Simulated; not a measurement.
System: Mo2N, space group P4/mmm, 3 atoms in the cell.

```cif
data_structure
_symmetry_space_group_name_H-M 'P4/mmm'
_symmetry_Int_Tables_number 123
_cell_length_a 2.9735
_cell_length_b 2.9735
_cell_length_c 4.1743
_cell_angle_alpha 90.000
_cell_angle_beta 90.000
_cell_angle_gamma 90.000
_cell_volume 36.91
loop_
_atom_site_label
_atom_site_type_symbol
_atom_site_symmetry_multiplicity
_atom_site_Wyckoff_symbol
_atom_site_fract_x
_atom_site_fract_y
_atom_site_fract_z
_atom_site_occupancy
Mo1 Mo 1 a 0.00000 0.00000 0.00000 1
Mo2 Mo 1 d 0.50000 0.50000 0.50000 1
N1 N 1 c 0.50000 0.50000 0.00000 1
```

DFT PBE, scalar-relativistic, plane waves, PAW, no spin polarisation, 16×16×12 k mesh, Gaussian smearing of 0.1 eV.

What does the calculation give for the electronic structure? The path is Γ–X–M–Γ–Z–R–A–Z|X–R|M–A.

A metal: 4 bands cross the Fermi level along this path. Bands cross the Fermi level on Γ–X, X–M, M–Γ, Γ–Z, Z–R, R–A, A–Z and X–R, and not on M–A. At M the nearest levels lie 3.89 eV below and 1.50 eV above the Fermi level.

The structure is an invented one, so it need not be a known or stable phase. The electron count is odd and the run has no spin polarisation, so a magnetic state may lie lower.

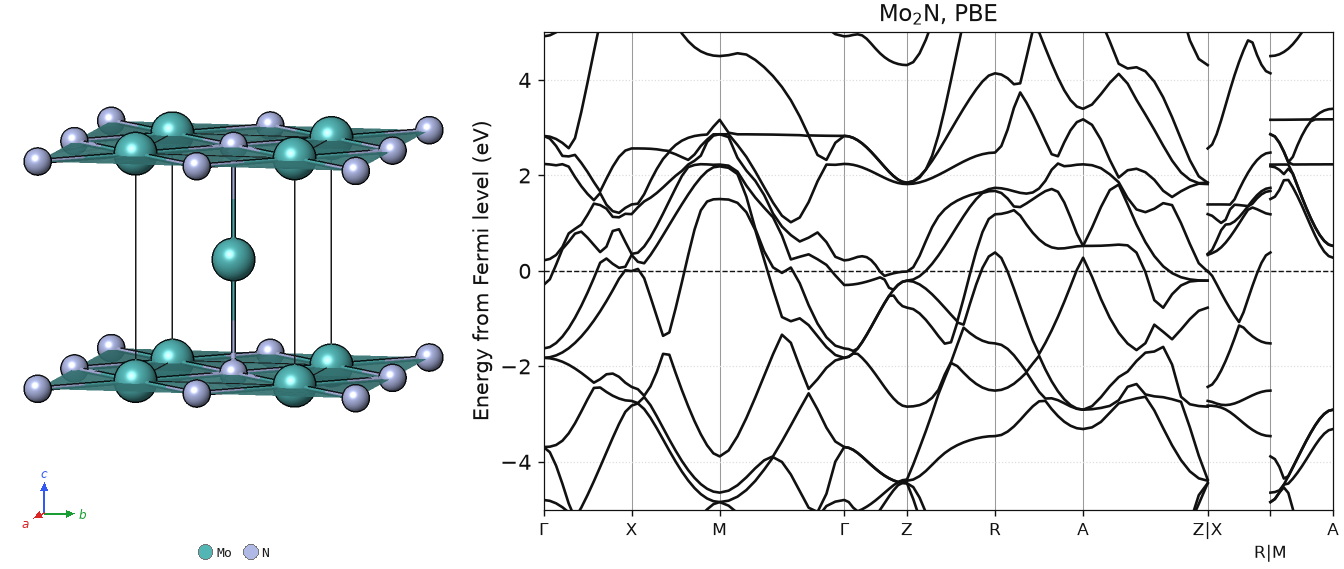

Band structure, beside the structure. Energies are counted from the Fermi level.

Cost: the PBE single point behind this (3 atoms in its input) took 38 s of wall time on one thread of Intel Xeon Platinum 8488C (Sapphire Rapids), with a peak memory of 0.61 GiB. Command: `dft run input.yaml --threads 1 --pin off --max-ram 2560MiB --backend cpu --events-out ev --progress --plain --runs-dir out`. The host was shared, so the time is rough. The program was a development build.
